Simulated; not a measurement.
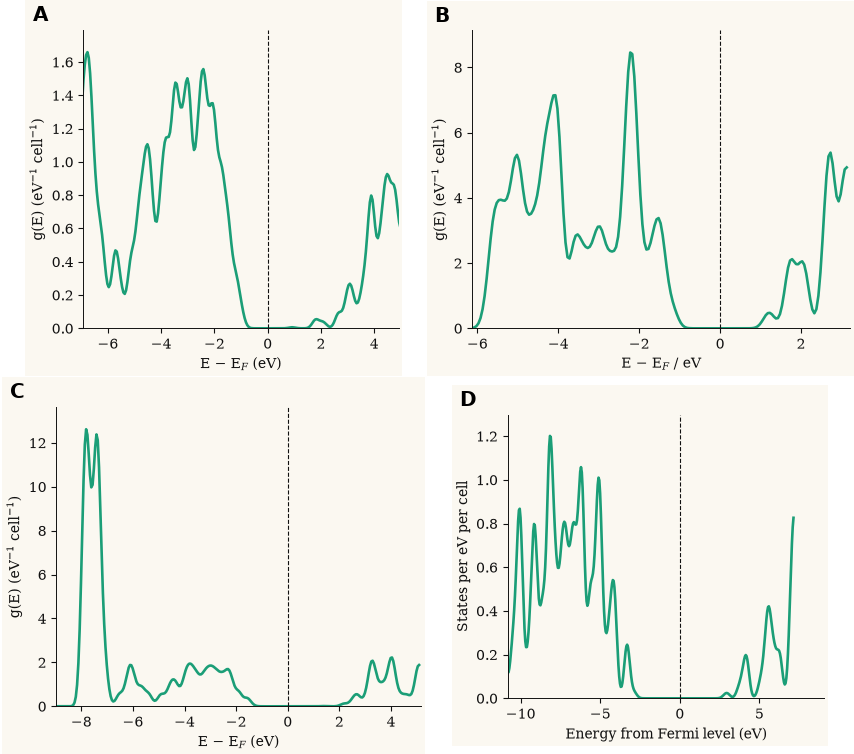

Four computed total densities of states (energies from the Fermi level, put mid-gap where there is a gap; curves built from the levels of the k mesh are broadened by Gaussians of 0.3 to 0.4 eV).

**Match each plot to its system.**
1. SrTiO$_{3}$, space group Pm-3m, 5 atoms in the cell, cubic perovskite type; r2SCAN+SOC, the program
2. GaN, space group I-4m2, 2 atoms in the cell, zincblende type, uniaxial (z) strain +4.0%; r2SCAN, the program
3. ZnS, space group I-4m2, 2 atoms in the cell, zincblende type, uniaxial (z) strain −1.0%; r2SCAN, the program
4. BN, space group I-4m2, 2 atoms in the cell, zincblende type, uniaxial (z) strain −1.0%; HSE06, the program

A is 2 (GaN: gap 1.8 eV, 2 atoms in the cell); B is 1 (SrTiO$_{3}$: gap 2.2 eV, 5 atoms in the cell); C is 3 (ZnS: gap 2.7 eV, 2 atoms in the cell); D is 4 (BN: gap 5.6 eV, 2 atoms in the cell).

Cost: 4 timed runs behind this (inputs of 2 to 5 atoms) took 2.8 to 16 s of wall time each, on 2 threads of AMD EPYC 7R13 (Zen 3), plus one NVIDIA H100 GPU for 2 of the runs. The hosts were shared with other jobs. The program was a development build.
